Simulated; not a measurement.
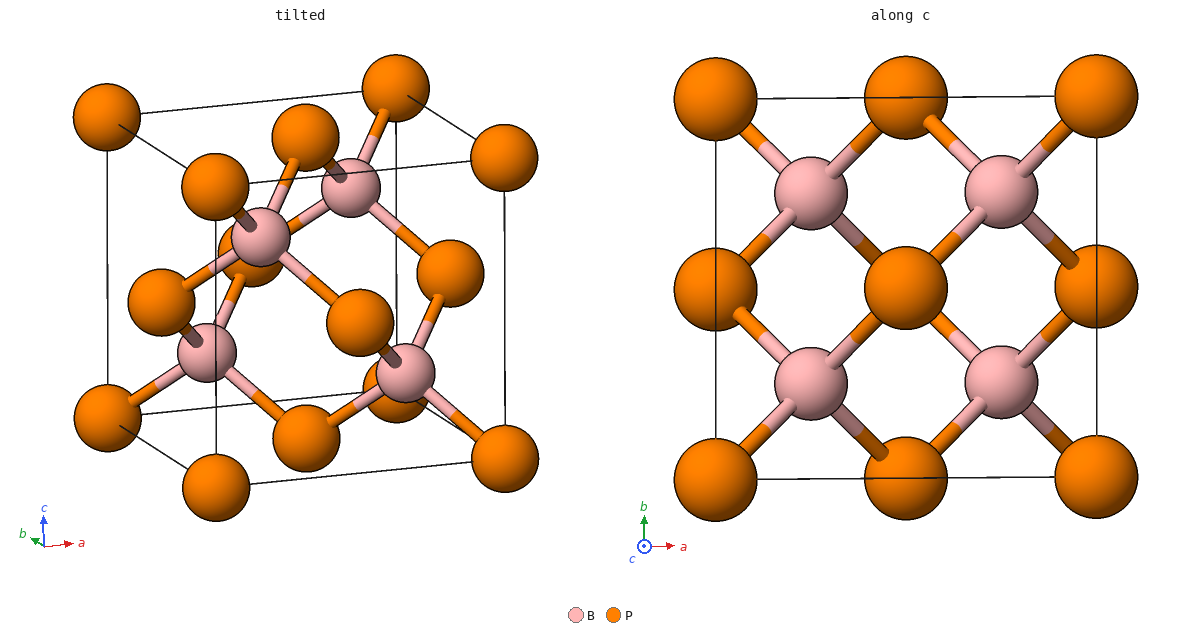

The crystal in a ball-and-stick representation, seen slightly off an axis and along the c axis. Atoms at the boundary of the drawn cell (a repeat of the simulation cell) (the box) are drawn once for each face, edge or corner they touch.

BP, a = 4.51 Å, b = 4.51 Å, c = 4.51 Å, α = 89.54°, β = 89.54°, γ = 89.54°.

Electronic-structure method: G0W0 on PBE, plane waves, PAW. Parameters: a kinetic-energy cutoff of 420 eV, k-points about 0.40 Å⁻¹ apart, no spin polarisation.

> How large a gap does the method give, if there is one?

A semiconductor with a GW gap of 1.89 eV on the k-mesh; by the Kohn–Sham levels that the GW step starts from, with a gap of 1.24 eV, indirect; the smallest direct gap is 3.25 eV.

Its origin is a structure type filled with these elements by a generator (whether the compound takes this form wasn't checked). Earlier steps of the study may have refined or changed the cell and positions. It was run through an electronic-structure code as a DFT input.

Timing: the run behind this (2 atoms in its input) needed 8.9 s of wall time on one NVIDIA H100 GPU, with 2 threads of AMD EPYC 7R13 (Zen 3). The host was shared, and the program was a development build.
